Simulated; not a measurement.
CoGe

```
Co Ge
1.0
     2.86169    0.00000    0.00000
     0.00000    2.86169    0.00000
     0.00000    0.00000    2.89191
Co Ge
1 1
Cartesian
  0.0000 0.0000 0.0000
  1.4308 1.4308 1.4460
```

Space group P4/mmm; started from the CuAu (L1_0) prototype, which need not be the ambient phase; spin-polarised.

These are results of an electronic-structure code, DFT PBEsol, scalar-relativistic, plane waves, PAW, not measurements.

In a PAW calculation such maps are meaningful between the atoms, not at the nuclei.

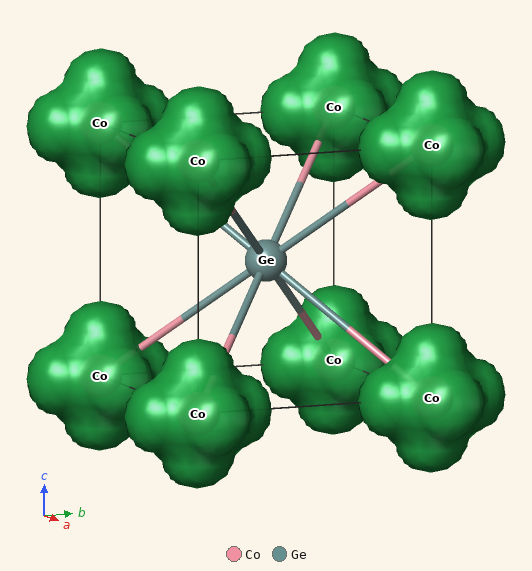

Figure 1. Isosurfaces of the spin density (up minus down) at +0.08 (green) and −0.08 e/Å³ (red), seen slightly off an axis. Sticks mark near contacts.

### Which atoms carry the moments, and with what signs?

The largest spin moments sit on Co: +0.7 μB in one cell of 2 atoms: parallel main moments, as the calculation's own cell holds one site of this kind. The cell of the calculation (2 atoms) carries 0.7 μB of net spin moment. Only one sign reaches the isovalue.

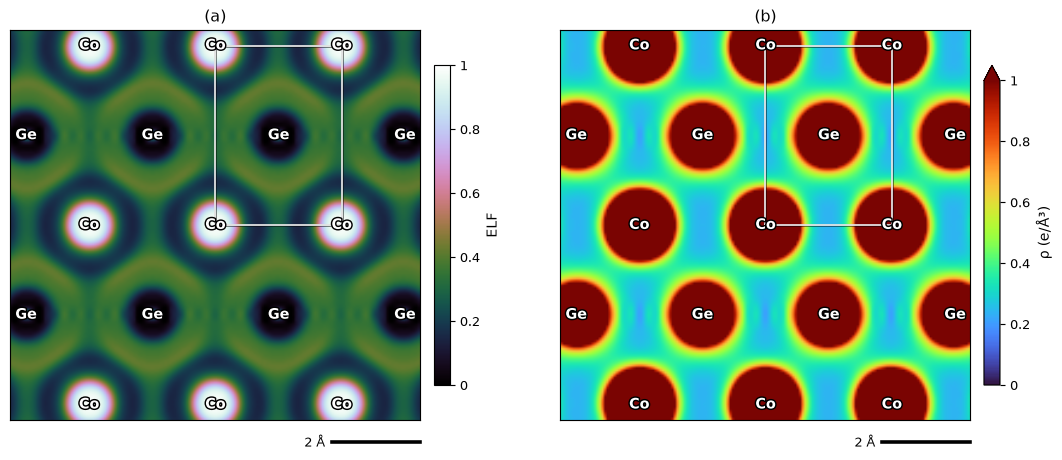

Figure 2. (a) electron localisation function; (b) valence pseudo-density on the (011) plane of the conventional cell.

### Interpret the plot.

- Atoms in the plane: Co and Ge.
- Co–Ge (2.49 Å): ρ at the midpoint is about 0.37 e/Å³; the ELF is about 0.40 at the midpoint.
- Between the atoms the lowest density in this plane is 0.21 e/Å³.
- The features right at Co lie inside the PAW spheres, where the map follows smoothed inner orbitals and isn't to be read closely.

### Does the calculation give a band gap?

It is metallic or semimetallic at this level of theory: no gap opens.

Run time: a run of the PBEsol single point behind this (2 atoms in its input) needed 53 s on one thread of Intel Xeon at 2.7 GHz, with a peak memory of 0.51 GiB. Command: `dft run input.yaml --threads 1 --pin off --max-ram 2560MiB --backend cpu --events-out ev --progress --plain --runs-dir out`. The host was shared, and the program was a development build.
